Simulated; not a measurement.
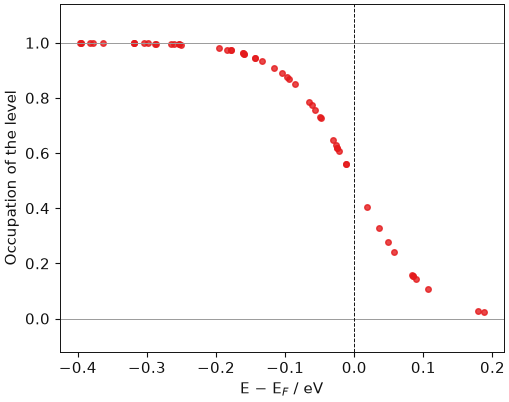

Occupations of the one-electron levels of the k mesh against their energy, from a run on Pd, space group Fd-3m (No. 227), 2 atoms in the cell, with the program.

Name the smearing function and its width.

Answer. Fermi-Dirac smearing with a width of 0.05 eV. The occupations stay between 0 and 1 and have long exponential tails; the slope at the Fermi level is 1/(4 × width).

Timing: the run behind this (2 atoms in its input) took 9.1 s of wall time on one thread of Arm Neoverse V2. The host was shared, so the time is rough. The program was a development build.
